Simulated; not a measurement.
Band-structure calculation of SiO2

SiO2 (6 atoms in the cell), computed with DFT, PBE, plane waves, PAW, no spin polarisation.

The structure was built on a prototype by a generator. The geometry comes from this level: r2SCAN (a point of a series of strains). Figures and captions count atoms from 1; the log counts them from 0 in places.

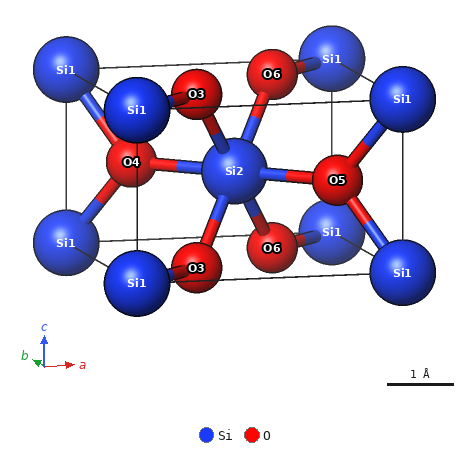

*The structure as given in the input (ball-and-stick view of the cell of the calculation, seen slightly off an axis; atoms are numbered from 1 in the order of the input). An atom can appear more than once, as a periodic image.*

Near neighbours in the periodic cell (some may lie outside the picture): Si has 6 O at 1.76 to 1.81 Å; O has 3 Si at 1.76 to 1.81 Å.

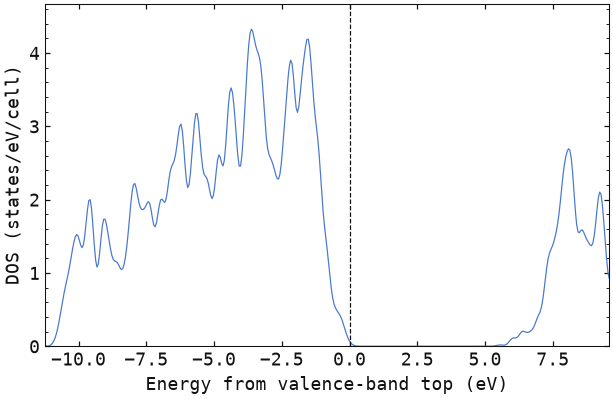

*Density of states (the curve is built from the levels of the k mesh with Gaussians 0.3 eV wide, which also blur the band edges), with energies from the valence-band top.*

There is a gap of 5.56 eV on the k-point mesh. Small ripples come from the finite k-point mesh.

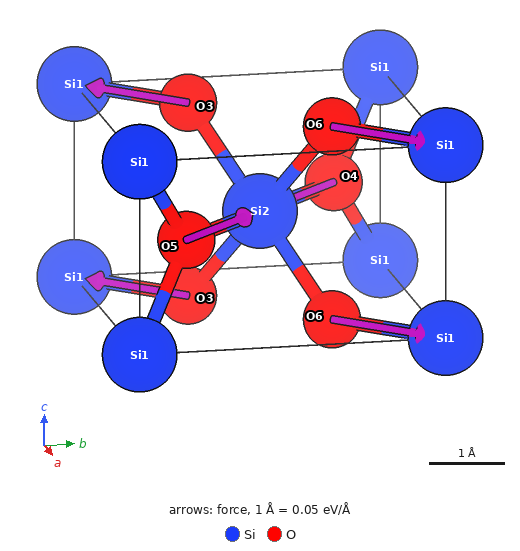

*Forces on the atoms as pink arrows (ball-and-stick view of the cell of the calculation, seen slightly off an axis; atoms are numbered from 1 in the order of the input).*

The largest act on all 4 O atoms (0.08 eV/Å). The geometry is not a stationary point of this energy.

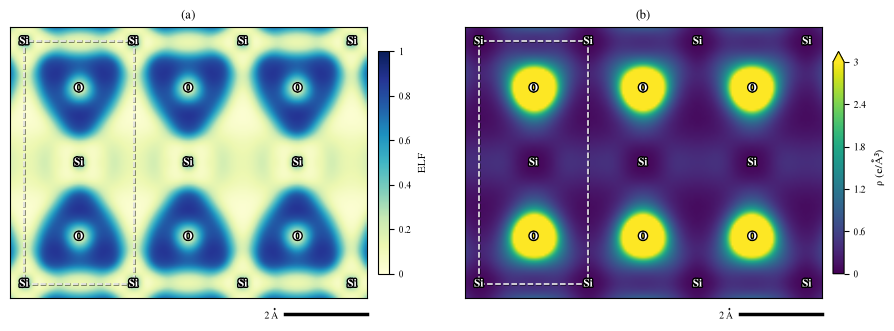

*(a) electron localisation function; (b) valence pseudo-density on the (110) plane of the conventional cell.*

Away from the nuclei the density in this plane falls to 0.1 e/Å³ at its lowest. The fields are those of the smooth PAW valence density.

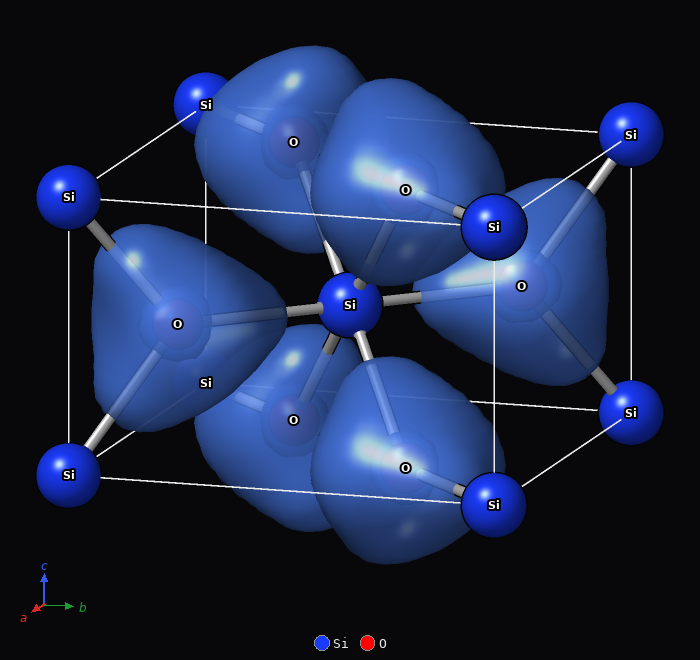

*Isosurface of the electron localisation function at 0.65 (blue), seen slightly off an axis. Core shells and regions of very low density are left out. Sticks mark near contacts. The outline is the cell set on symmetry axes.*

Values along some short contacts:

The input and output of the run follow.

Input file
```yaml
crystal:
  lattice:
    - [4.1851887986, 0.0, 0.0]
    - [0.0, 4.1851887986, 0.0]
    - [0.0, 0.0, 2.668839891]
  atoms:
    - { symbol: Si, position: [0.0, 0.0, 0.0] }
    - { symbol: Si, position: [0.5, 0.5, 0.5] }
    - { symbol: O, position: [0.306101009, 0.306101009, 0.0] }
    - { symbol: O, position: [0.193898991, 0.806101009, 0.5] }
    - { symbol: O, position: [0.806101009, 0.193898991, 0.5] }
    - { symbol: O, position: [0.693898991, 0.693898991, 0.0] }
kpoints:
  mp_grid: { grid: [6, 6, 10] }
  band_path:
    path:
      - [0.0, 0.0, 0.0]
      - [0.0, 0.5, 0.0]
      - [0.5, 0.5, 0.0]
      - [0.0, 0.0, 0.5]
      - [0.0, 0.5, 0.5]
      - [0.5, 0.5, 0.5]
    npoints: 1
hamiltonian:
  xc: pbe
scf:
  occupations: { method: fermi_dirac, width: 0.02 }
  n_extra_bands: 5
output:
  forces: true
  stress: true
  eigenvalues: true
  write_density: true
  write_potential: true
  elf: true
  volumetric_format: npy
```

Launch command:
```bash
dft run input.yaml --threads 2 --pin off --max-ram 20275MiB --backend cpu --events-out ev --progress --plain --runs-dir out
```

What the program printed
```
scf.n_extra_bands = 5 over 16 filled bands (N_el = 32.0): the run solves 21 bands
Engine: dft, x86_64-unknown-linux-gnu
Pseudopotentials: kind: paw
Pseudopotential: Si, paw, valence charge 4, recommended cutoff 420 eV (normal), Si.paw
Pseudopotential: O, paw, valence charge 6, recommended cutoff 420 eV (normal), O.paw
Functional definition: PBE
  parameter kappa = 0.804
  parameter beta = 0.06672455060314922
  exchange = pbe_x(kappa = kappa, mu = beta*pi^2/3)
  correlation = pbe_c(beta = beta)
Crystal: 6 atoms, lattice volume = 46.747 Å³
Basis set: ecut = 420 eV, 913 PW (Γ), exchange–correlation on 60×60×36 points (8 copies of the dense FFT grid, shifted against one another)
Bands: 21, of which v1, the nominal top of the filled ones, is band 16 counted from 1 (15 counted from 0)
Symmetry: 16 space group operations
Space group: P42/mnm (ITA 136), of the structure as read, at distance tolerance 3.6e-5 Å
k-points: 60 of 360
Non-local potential: Si, projectors of the file, l = 0: 2, l = 1: 2, l = 2: 2
Non-local potential: O, projectors of the file, l = 0: 2, l = 1: 2, l = 2: 1
PAW form: soft (Blöchl's): semilocal exchange-correlation on the pseudo side does not see the compensation charge
PAW one-centre angular grid: Si, 110 points (default); XC on 64 Gauss nodes
PAW one-centre angular grid: O, 110 points (default); XC on 64 Gauss nodes
Initial density: superposition of atomic densities (neutral atoms: chi_scale 0, normalization atom), corrected by the library's trained network
Initial wavefunctions: pseudopotential atomic-orbital guess
Functional: x = pbe(κ = 0.804, μ = 0.2195149727645171), c = pbe(β = 0.06672455060314922)
SCF iter   1: F=—  HF=-3546.975017 eV  |F-HF|=—  |Δ(HF+E_count)|=         —  Δρ=3.23e-3  dr2=1.80e-3  ethr=1.77e-3  ⟨swp⟩=6.9  Hψ=7126  notcnv=0
preconditioner: auto → none  [insulator: Δε(μ)=5.558 eV  Ē_g=18.346 eV  σ=0.020 eV  W_gap=1.00  n_scr=10 (ndim 8)  ℏωp=30.7 eV  f_vac=0.000  D(μ)=0.00/eV (n_scr^D=0)  ε∞_Penn≈3.8]
SCF iter   2: F=—  HF=-3546.975635 eV  |F-HF|=—  |Δ(HF+E_count)|=   6.18e-4  Δρ=1.56e-3  dr2=3.82e-4  ethr=5.62e-6  ⟨swp⟩=2.0  Hψ=2876  notcnv=0  defer=56
SCF iter   3: F=—  HF=-3546.975709 eV  |F-HF|=—  |Δ(HF+E_count)|=   7.46e-5  Δρ=6.85e-4  dr2=5.85e-5  ethr=1.19e-6  ⟨swp⟩=2.0  Hψ=1921  notcnv=0  defer=56
SCF iter   4: F=—  HF=-3546.975673 eV  |F-HF|=—  |Δ(HF+E_count)|=   3.64e-5  Δρ=9.51e-5  dr2=2.56e-6  ethr=1.83e-7  ⟨swp⟩=2.0  Hψ=2144  notcnv=0  defer=56
SCF iter   5: F=—  HF=-3546.975673 eV  |F-HF|=—  |Δ(HF+E_count)|=   2.36e-7  Δρ=3.27e-5  dr2=3.35e-7  ethr=7.99e-9  ⟨swp⟩=2.0  Hψ=2112  notcnv=0  defer=56
SCF iter   6: F=-3546.975673 eV  HF=-3546.975673 eV  |F-HF|=1.43e-8  |Δ(HF+E_count)|=   8.59e-8  Δρ=8.76e-6  dr2=2.18e-8  ethr=3.13e-10  ⟨swp⟩=12.0  Hψ=8954  notcnv=0
SCF 1 converged in 6 iterations: F = -3546.975673 eV  dr2 = 2.18e-8
  greatest PAW one-centre occupation: 0.861 electrons in one spin orbital (limit 2), on the O atom at site 5 (counted from 0), in its partial waves of l = 0
NSCF: frozen V_eff on 6 k-points
SCF converged after 6 iterations
Free energy (F): -3546.975673 eV
Harris-Foulkes:  -3546.975673 eV  (|F-HF|=1.43e-8)
Internal energy: -3546.975673 eV  (E = F + TS)
E sigma→0 (E₀):  -3546.975673 eV
Fermi energy:    13.305517 eV
--- Per-component energies (eV) ---
  E_band       = 65.159068
  E_kinetic    = 815.588839
  E_local      = -1221.717704  (includes V_loc(G=0)·N_el)
  E_nonlocal   = 236.601300
  E_hartree    = 433.788698
  E_xc         = -412.317242
  E_vxc        = -480.114508  (∫ρ·V_xc dr)
  E_paw        = -1661.945423  (= ΣΔE_a)
  E_vpaw       = -152.790817  (= ΣTr[D̂ρ^β])
  E_aug_tail   = 0.010166  (compensation charges beyond the density's cutoff)
  E_ewald      = -1736.984306
  E_smearing   = -0.000000  (= −TS)
  E_closure    = 0.000000  (closes the sum)
  Σ components = -3546.975673   (vs F -3546.975673, Δ=0.00e0)
--- Forces (eV/Å), atoms counted from 1 ---
  atom   1  Si     0.00000000     0.00000000     0.00000000
  atom   2  Si     0.00000000     0.00000000     0.00000000
  atom   3  O     -0.05857577    -0.05857577     0.00000000
  atom   4  O      0.05857577    -0.05857577    -0.00000000
  atom   5  O     -0.05857577     0.05857577     0.00000000
  atom   6  O      0.05857577     0.05857577    -0.00000000
  max |Σ_I F_I| component: 1.39e-17 eV/Å
--- Stress (GPa, compression-positive) ---
        9.184154       0.000000       0.000000
        0.000000       9.184154       0.000000
        0.000000       0.000000      10.400167
  P = ⅓ Tr σ = 9.5895 GPa (95.895 kbar)
--- Band table (eV; the first three rows and the last of 60) ---
  k-point 0: bands = ["-11.9963", "-8.3886", "-8.3886", "-8.1581", "-0.3205", "4.1253", "4.1253", "4.3179", "5.1659", "5.4484", "7.4139", "7.4139", "8.0226", "9.6505", "9.6505", "10.5277", "16.0832", "17.2509", "19.0435", "19.0435", "21.6793"]
  k-point 1: bands = ["-11.8633", "-8.3207", "-8.3207", "-8.1414", "-0.2687", "4.2371", "4.2371", "4.4635", "4.7854", "5.2656", "6.9566", "6.9566", "7.5321", "9.5551", "9.5551", "10.4090", "16.5786", "17.9724", "19.6300", "19.6300", "21.0916"]
  k-point 2: bands = ["-11.4749", "-8.1363", "-8.1350", "-8.1350", "-0.1431", "4.0463", "4.5594", "4.5594", "4.6001", "4.8920", "5.9060", "5.9060", "6.5710", "9.2512", "9.2512", "10.0360", "17.5593", "19.6077", "20.6650", "21.0233", "21.0233"]
  k-point 59: bands = ["-8.9803", "-8.9803", "-7.8094", "-7.8094", "-0.2081", "-0.2081", "2.3899", "2.3899", "6.0021", "6.0021", "6.0688", "6.0688", "8.7699", "8.7699", "8.9818", "8.9818", "17.6956", "17.6956", "21.5364", "21.5364", "22.2300"]
```

File v_z.tsv
```
# z_ang	v_es[eV]	v_tot[eV]
# format = dft-planar-average/11
# xc	pbe
# density_cutoff_ev	1680
# datasets	Si=:simpson_from_first_knot:soft	O=:simpson_from_first_knot:soft
# lattice	4.185188799	0.000000000	0.000000000
# lattice	0.000000000	4.185188799	0.000000000
# lattice	0.000000000	0.000000000	2.668839891
# sites	6
# site	14	0.000000000	0.000000000	0.000000000
# site	14	2.092594399	2.092594399	1.334419946
# site	8	1.281090514	1.281090514	0.000000000
# site	8	0.811503885	3.373684913	1.334419946
# site	8	3.373684913	0.811503885	1.334419946
# site	8	2.904098284	2.904098284	0.000000000
0.000000	-2.692472e-1	-1.291038e1
0.148269	3.770753e-1	-1.212550e1
0.296538	2.164023e0	-1.008486e1
0.444807	4.456709e0	-7.439568e0
0.593076	6.623261e0	-4.977059e0
0.741344	6.623261e0	-4.977059e0
0.889613	4.456709e0	-7.439568e0
1.037882	2.164023e0	-1.008486e1
1.186151	3.770753e-1	-1.212550e1
1.334420	-2.692472e-1	-1.291038e1
1.482689	3.770753e-1	-1.212550e1
1.630958	2.164023e0	-1.008486e1
1.779227	4.456709e0	-7.439568e0
1.927495	6.623261e0	-4.977059e0
2.075764	6.623261e0	-4.977059e0
2.224033	4.456709e0	-7.439568e0
2.372302	2.164023e0	-1.008486e1
2.520571	3.770753e-1	-1.212550e1
```

Results in brief

- outcome: converged
- space group (tolerance 0.01 Å): P4₂/mnm (136)
- electrons treated: 32
- free energy: −3546.9757 eV
- Fermi energy: 13.306 eV
- gap on the k-point mesh: 5.56 eV
- pressure: 9.59 GPa
- largest force (length of the vector): 0.083 eV/Å
- hardware: 2 threads of AMD EPYC (Zen 3), 288 GiB of memory available, shared host
- wall time: 1.6 s (CPU time 3 s)
- peak memory: 0.55 GiB

Notes

The cell is under a pressure of 9.6 GPa at this level, so it is not at its volume of zero pressure.
